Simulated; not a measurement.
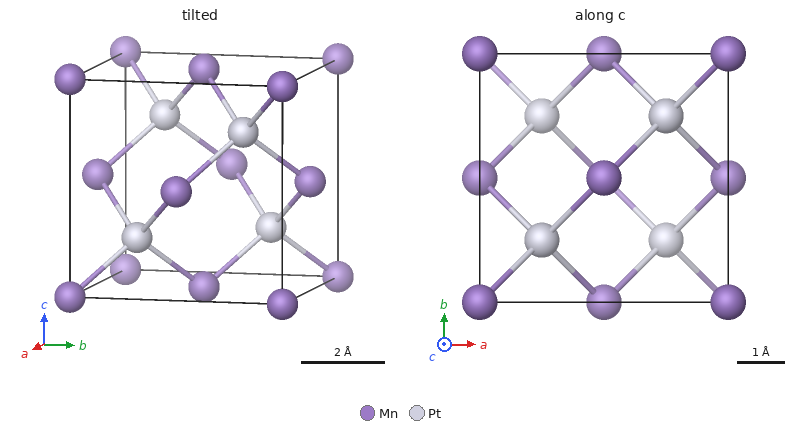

The figure gives a ball-and-stick picture of the atoms, viewed slightly off an axis and along the c axis. The conventional unit cell is drawn as a box. Cell: a = 5.35 Å, b = 5.35 Å, c = 5.35 Å, α = 90.00°, β = 90.00°, γ = 90.00°.

Its origin is a structure type filled with these elements by a generator (whether the compound takes this form wasn't checked). Earlier steps of the study, as a rule a relaxation of our own, may have changed the cell and positions, so they can lie some per cent off the listed ones. A calculation with the program used it as input.

### Notes on the structure:

Formula: MnPt. It is face-centred cubic, space group F-43m (No. 216). The arrangement is known as zinc blende (sphalerite type). The cell holds 8 atoms (4 Mn, 4 Pt), Z = 4. Mn sits among four Pt in a tetrahedral arrangement at about 2.3 Å. The coordination shell of Pt holds four Mn in a tetrahedral arrangement at about 2.3 Å. The bonds build a three-dimensional framework.

Theory: DFT PBE, scalar-relativistic, plane waves, PAW. Numerical settings: plane waves up to 420 eV, k-points about 0.11 Å⁻¹ apart, Gaussian smearing of 0.1 eV, no spin polarisation (a spin-restricted run, not always the ground state).

### Classify it as metallic or gapped, with the value.

No gap: in this calculation bands cross the Fermi level.

### Give the Bader charge of each element.

Mn +0.71 e; Pt -0.71 e.

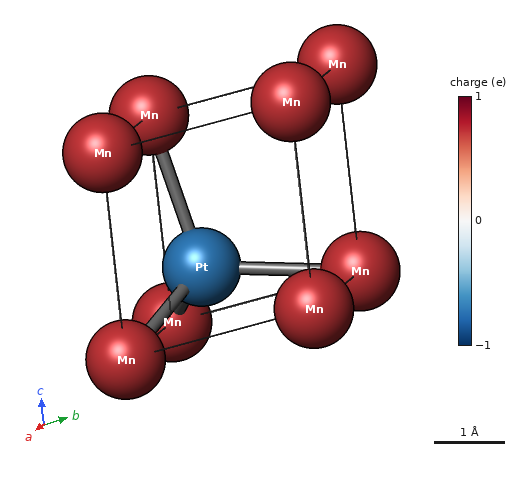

The atoms coloured by those charges. The run's cell of 2 atoms is drawn, so axes and origin can differ from the first picture.

### Is this the optimised geometry for these settings?

Yes. All forces vanish to within 0.01 eV/Å. The pressure is 0.0 GPa, close to zero.

Cost: the PBE single point behind this (2 atoms in its input) took 2.1 min of wall time on one thread of Intel Xeon at 2.5 GHz (Skylake/Cascade Lake), with a peak memory of 0.49 GiB. Launch command: `dft run input.yaml --threads 1 --pin off --max-ram 2560MiB --backend cpu --events-out ev --progress --plain --runs-dir out`. The host was shared with other jobs. The program was a development build.
